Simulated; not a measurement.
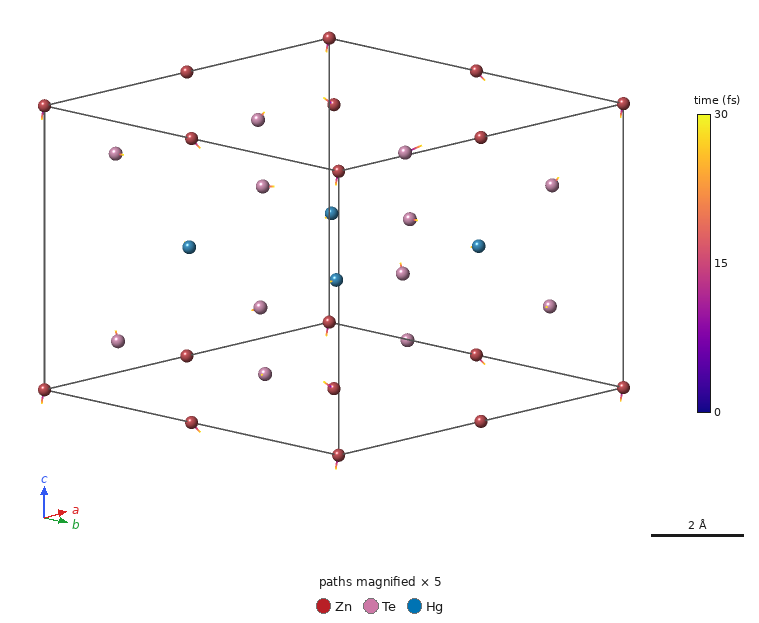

Molecular dynamics of a 16-atom cell of ZnHgTe2, 30 fs long. Lines trace each atom's path, coloured by time; spheres stand at the starting positions. The excursions are magnified 5 times. Seen from a free direction in the simulation cell.

The calculation used DFT, PBE, plane waves, PAW. Set-up: plane-wave cutoff 420 eV; k-point mesh 2 × 2 × 2; Fermi-Dirac smearing 0.02 eV; Nosé-Hoover thermostat (NVT); set temperature 200 K; time step 1.5 fs.

The input:
```yaml
crystal:
  lattice:
    - [8.9423485011, 0.0, 0.0]
    - [0.0, 8.9423485011, 0.0]
    - [0.0, 0.0, 6.3731491832]
  atoms:
    - { symbol: Zn, position: [0.0, 0.0, 0.0] }
    - { symbol: Te, position: [0.0, 0.25, 0.2283073839] }
    - { symbol: Hg, position: [0.25, 0.25, 0.5] }
    - { symbol: Te, position: [0.25, 0.0, 0.7716926161] }
    - { symbol: Zn, position: [0.0, 0.5, 0.0] }
    - { symbol: Te, position: [0.0, 0.75, 0.2283073839] }
    - { symbol: Hg, position: [0.25, 0.75, 0.5] }
    - { symbol: Te, position: [0.25, 0.5, 0.7716926161] }
    - { symbol: Zn, position: [0.5, 0.0, 0.0] }
    - { symbol: Te, position: [0.5, 0.25, 0.2283073839] }
    - { symbol: Hg, position: [0.75, 0.25, 0.5] }
    - { symbol: Te, position: [0.75, 0.0, 0.7716926161] }
    - { symbol: Zn, position: [0.5, 0.5, 0.0] }
    - { symbol: Te, position: [0.5, 0.75, 0.2283073839] }
    - { symbol: Hg, position: [0.75, 0.75, 0.5] }
    - { symbol: Te, position: [0.75, 0.5, 0.7716926161] }
kpoints:
  mp_grid: { grid: [2, 2, 2] }
hamiltonian:
  xc: pbe
scf:
  occupations: { method: fermi_dirac, width: 0.02 }
md:
  ensemble: nvt_nose_hoover
  temperature: 200
  timestep: 1.5
  n_steps: 20
  initial_velocities: maxwell_boltzmann
  seed: 1746
```

Launched with:
```bash
dft run input.yaml --threads 4 --pin off --max-ram 3686MiB --backend cpu --events-out ev --progress --plain --runs-dir out
```

Question: What do the traces tell about the motion?

Answer: In the second half of the run the atoms are, in the root-mean-square, this far from where they began (common drift taken out): Zn 0.05 Å, Te 0.04 Å, Hg 0.03 Å. The run lasts only 30 fs, too short to tell vibration from diffusion. The conserved quantity stays between 0 and 0.0042 meV per atom of its start. A straight-line fit has a slope that amounts to +0.0044 meV per atom over 30 fs (under 0.1 % of the mean kinetic energy), and the ripple about it is under 0.1 % of the kinetic energy's fluctuation. With a drift under 2 % and a ripple under 7 %, the integration is accurate.

The PBE dynamics run behind this (16 atoms in its input) needed 4 min on 4 threads (processor not recorded). The program was a development build.
